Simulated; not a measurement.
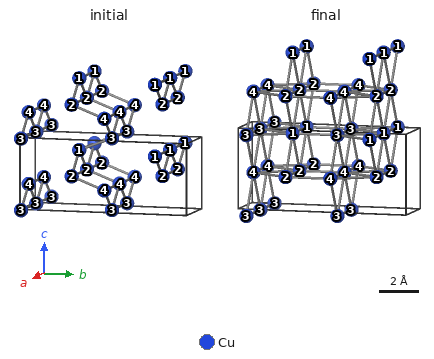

The structure of a crystal of Cu (built on the black phosphorus_64 type) (coarse preliminary run) before (left) and after (right) a relaxation, at one scale.

Style: ball-and-stick. Shown: the conventional cell (2 times the calculation's cell), repeated 2 × 1 × 2 with one cell outlined, slightly off an axis. Lengths and directions refer to the drawn axes.

Case: black phosphorus type (Cmce, No. 64).

Theory: DFT PBE, scalar-relativistic, plane waves, PAW.

Input
```yaml
crystal:
  lattice:
    - [1.4180567933, -4.4983674713, 0.0]
    - [1.4180567933, 4.4983674713, 0.0]
    - [0.0, 0.0, 3.7529237189]
  atoms:
    - { symbol: Cu, position: [0.098, 0.902, 0.91] }
    - { symbol: Cu, position: [0.598, 0.402, 0.59] }
    - { symbol: Cu, position: [0.902, 0.098, 0.09] }
    - { symbol: Cu, position: [0.402, 0.598, 0.41] }
basis:
  ecutwfc: 420
kpoints:
  mp_grid: { grid: [6, 6, 4] }
hamiltonian:
  xc: pbe
scf:
  occupations: { method: gaussian, width: 0.1 }
  lower_state_search: "off"
output:
  forces: true
  stress: true
  eigenvalues: true
relax:
  adjacent_minimum: "off"
  f_tol: 0.04
  max_steps: 70
  cell: { stress_tol: 0.4 }
```

### What changed between the two?

The largest moves relative to the cell, 0.50 Å, are those of Cu1, Cu2, Cu3 and Cu4. Cu4 goes along [0 1 3]. The volume changes by +5.2 %, with a 2.836 → 2.626 Å (−7.4 %), b 8.997 → 9.072 Å (+0.8 %), c 3.753 → 4.231 Å (+12.7 %). Among the contacts that change: Cu1–Cu3 3.154 → 2.491 Å, Cu1–Cu2 1.858 → 2.490 Å, Cu1–Cu3 (another image) 1.888 → 2.419 Å, Cu1–Cu2 (another image) 2.920 → 2.490 Å. New near contacts form: Cu1–Cu3 (3.15 → 2.49 Å), Cu2–Cu4 (3.15 → 2.49 Å). Among the angles between lasting bonds that change: Cu2–Cu1–Cu2 99.5° → 63.6°, Cu1–Cu1–Cu2 139.7° → 121.8°, Cu2–Cu1–Cu3 103.4° → 90.0°. The space group (tolerance 0.01 Å) goes from Cmce (No. 64) to Fmmm (No. 69). After 8 accepted moves (10 points after the start) the energy has fallen by 10.387 eV per cell of the calculation. The largest force component goes from 9.4 to 0.0045 eV/Å. Pressure: 100.83 GPa at the start and 0.06 GPa at the end. The SCF was repeated twice at an unchanged geometry on a basis and grid sized afresh for the cell, which shifted the energy by 9.8 meV per cell of the calculation at most. The run took about 60 core-seconds on a shared host.

Limits of the set-up: the k-point mesh may be coarse for a cell with partly filled bands.
